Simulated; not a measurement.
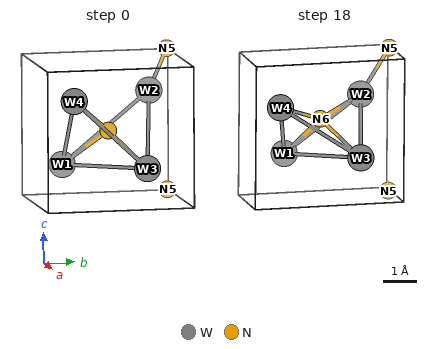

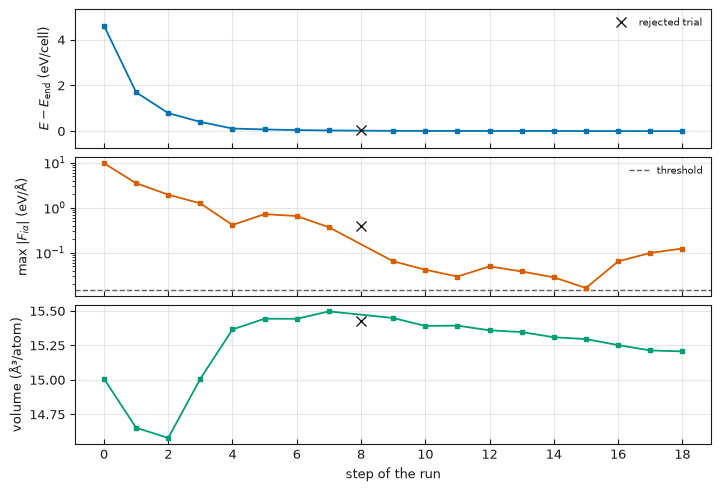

First and last geometry of a relaxation of crystalline W2N (built on the cuprite_224 type) (coarse preliminary run), with the history of the run. A ball-and-stick model of the cell of the calculation, seen slightly off an axis.

All numbers below come from DFT PBE, scalar-relativistic, plane waves, PAW.

Input
```yaml
crystal:
  lattice:
    - [4.5154169411, 0.0184244004, -0.0811964441]
    - [0.0184244004, 4.5689267327, 0.0320143048]
    - [-0.0811964441, 0.0320143048, 4.366978619]
  atoms:
    - { symbol: W, position: [0.2110680116, 0.2364793607, 0.2353726856] }
    - { symbol: W, position: [0.2175713157, 0.8314130056, 0.740212833] }
    - { symbol: W, position: [0.7647396128, 0.7215473701, 0.2596632779] }
    - { symbol: W, position: [0.7548627154, 0.2253001584, 0.752262042] }
    - { symbol: "N", position: [0.0228414401, -0.0115945584, 0.0058989707] }
    - { symbol: "N", position: [0.5289169043, 0.4968546636, 0.5065901908] }
basis:
  ecutwfc: 420
kpoints:
  mp_grid: { grid: [6, 6, 6] }
hamiltonian:
  xc: pbe
scf:
  occupations: { method: gaussian, width: 0.1 }
output:
  forces: true
  stress: true
  eigenvalues: true
relax:
  adjacent_minimum: "off"
  f_tol: 0.015
  max_steps: 120
  cell: { stress_tol: 0.15 }
```

Launched with:
```bash
dft run input.yaml --threads 1 --pin off --max-ram 2560MiB --backend cpu --events-out ev --progress --plain --runs-dir out
```

**Did the run converge, and what did it change?**

The run was cut off at its time limit before the relaxation converged, so the last structure is only a point on the way. The energy falls by 4.622 eV per cell of the calculation in 17 accepted moves (18 points after the start). The largest force component goes from 9.8 to 0.12 eV/Å. Pressure: 14.22 GPa at the start and 0.36 GPa at the end. The line search rejected the trial step at point 8 of the run, counted from 0. W1 moves most relative to the cell: 0.41 Å roughly along [−1 1 1]. Largest moves by element: W 0.41 Å, N 0.28 Å. The drawn cell changes as follows: a 4.516 → 4.416 Å (−2.2 %), b 4.569 → 4.692 Å (+2.7 %), c 4.368 → 4.433 Å (+1.5 %), α 89.2° → 88.1°, β 92.1° → 89.4°, γ 89.5° → 96.3°; the volume changes by +1.3 %. Among the contacts that change: W1–W2 2.867 → 3.641 Å, W1–W3 3.417 → 4.125 Å, W1–W4 3.112 → 2.475 Å, W3–W4 3.193 → 3.806 Å. Among the angles between lasting bonds that change: W1–N5–W3 111.1° → 90.4°, W3–N6–W4 112.0° → 93.7°, W3–N5–W4 106.2° → 121.8°. The space group stays P1 (No. 1). Cost: 11 min on 1 thread of Arm Neoverse V2, on a shared host, peak memory 0.53 GiB.
